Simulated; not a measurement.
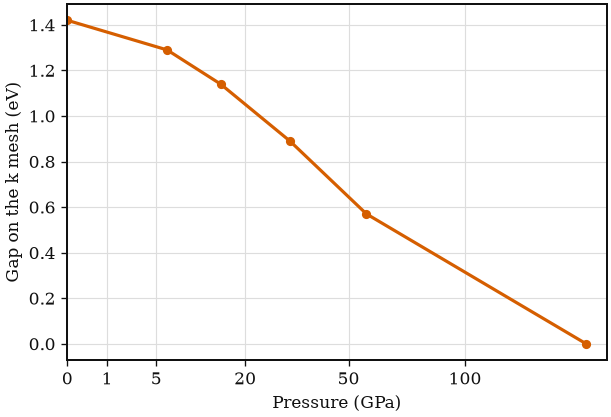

Smallest gap on the k mesh (the pressure axis goes as the square root).

System: zincblende AlP, space group F-43m (No. 216), 2 atoms in the primitive cell; at the first point, cubic a = 5.433 Å, relaxed at zero pressure beforehand. The cell is squeezed uniformly and kept in this structure, whether or not it stays the stable one. LDA, all-electron LAPW, no spin polarisation, no spin-orbit coupling, 12×12×12 k mesh.

### How does the gap change along the series?

The gap falls from 1.42 eV at 0 GPa to 0.57 eV at 57 GPa and closes on the mesh between 57 GPa and 170 GPa.

```
pressure  gap (eV)  V/V0
   0 GPa      1.42  1.00
   6 GPa      1.29  0.94
  15 GPa      1.14  0.88
  31 GPa      0.89  0.80
  57 GPa      0.57  0.72
 170 GPa      none  0.55
```

LDA, GGA and most meta-GGA functionals understate gaps.

Timing: 6 timed runs behind this (inputs of 2 atoms) took 25 to 47 s of wall time each (median 29 s), on one thread of Intel Xeon at 2.5 GHz (Skylake/Cascade Lake). The hosts were shared, and the program was a development build.
